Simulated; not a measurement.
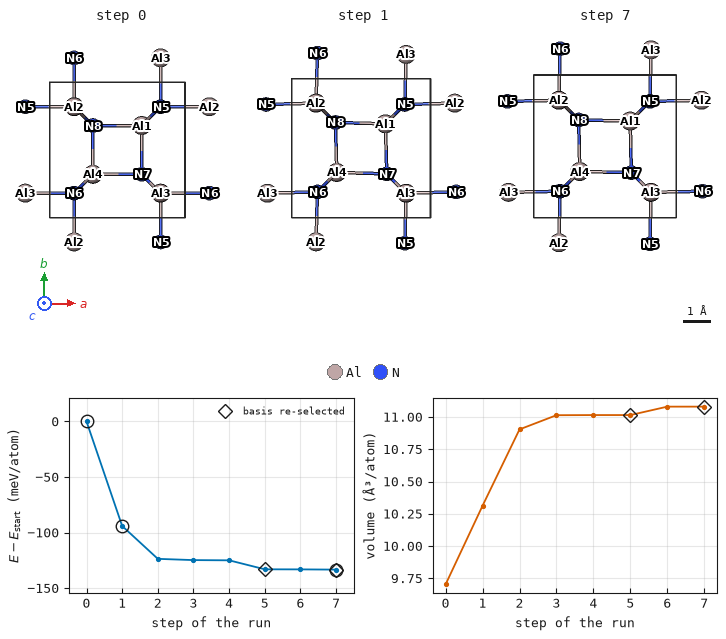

Frames of a relaxation of solid AlN (a generated structure, set up in P4_2/mnm) (coarse preliminary run), marked on the history of the run. A ball-and-stick model of the cell of the calculation, seen along the c axis.

Level of theory: DFT PBE, scalar-relativistic, plane waves, PAW.

The input:
```yaml
crystal:
  lattice:
    - [5.05710066, 0.0, 0.0]
    - [0.0, 5.05710066, 0.0]
    - [0.0, 0.0, 3.03515683]
  atoms:
    - { symbol: Al, position: [0.68049857, 0.68049857, 0.0] }
    - { symbol: Al, position: [0.18049857, 0.81950143, 0.5] }
    - { symbol: Al, position: [0.81950143, 0.18049857, 0.5] }
    - { symbol: Al, position: [0.31950143, 0.31950143, 0.0] }
    - { symbol: "N", position: [0.81950143, 0.81950143, 0.5] }
    - { symbol: "N", position: [0.18049857, 0.18049857, 0.5] }
    - { symbol: "N", position: [0.68049857, 0.31950143, 0.0] }
    - { symbol: "N", position: [0.31950143, 0.68049857, 0.0] }
basis:
  ecutwfc: 420
kpoints:
  mp_grid: { grid: [4, 4, 6] }
hamiltonian:
  xc: pbe
scf:
  occupations: { method: gaussian, width: 0.1 }
  lower_state_search: "off"
output:
  forces: true
  stress: true
  eigenvalues: true
relax:
  adjacent_minimum: "off"
  f_tol: 0.04
  max_steps: 70
  cell: { stress_tol: 0.4 }
```

Run as
```bash
dft run input.yaml --threads 1 --pin off --max-ram 2048MiB --backend cpu --events-out ev --progress --plain --runs-dir out
```

What happens along the run?

The largest moves relative to the cell, 0.031 Å, are those of N5, N6, N7 and N8. N7 goes along [1 −1 0]. Largest moves by element: N 0.031 Å, Al 0.027 Å. Cell: a = b 5.057 → 5.329 Å (+5.4 %), c 3.035 → 3.122 Å (+2.9 %). Volume +14.2 %. Among the contacts that change: Al1–N7 1.826 → 1.927 Å, Al1–N5 1.814 → 1.877 Å. Among the angles between lasting bonds that change: N5–Al3–N6 90.0° → 92.4°, Al2–N6–Al3 90.0° → 87.6°. The space group stays P4_2/mnm (No. 136). The energy falls by 133 meV per atom in 5 accepted moves (7 points after the start). Largest force component: 0.96 eV/Å at the start, 0.0023 eV/Å at the end. Pressure: 31.50 GPa at the start and 0.07 GPa at the end. The SCF was repeated twice at an unchanged geometry on a basis and grid sized afresh for the cell, which shifted the energy by 8.1 meV per atom at most. Energy changes below include the shifts from bases selected anew. From step 0 to 1: Al atoms move most (0.04 Å), volume +6.3 %, energy −94.1 meV per atom. From step 1 to 7: volume +7.4 %, energy −39.3 meV per atom.

Cost: the PBE cell relaxation behind this (8 atoms in its input) took 24 s on one thread of AMD EPYC 7R43 (Zen 3), with a peak memory of 0.41 GiB. The host was shared, so the time is rough. The program was a development build.
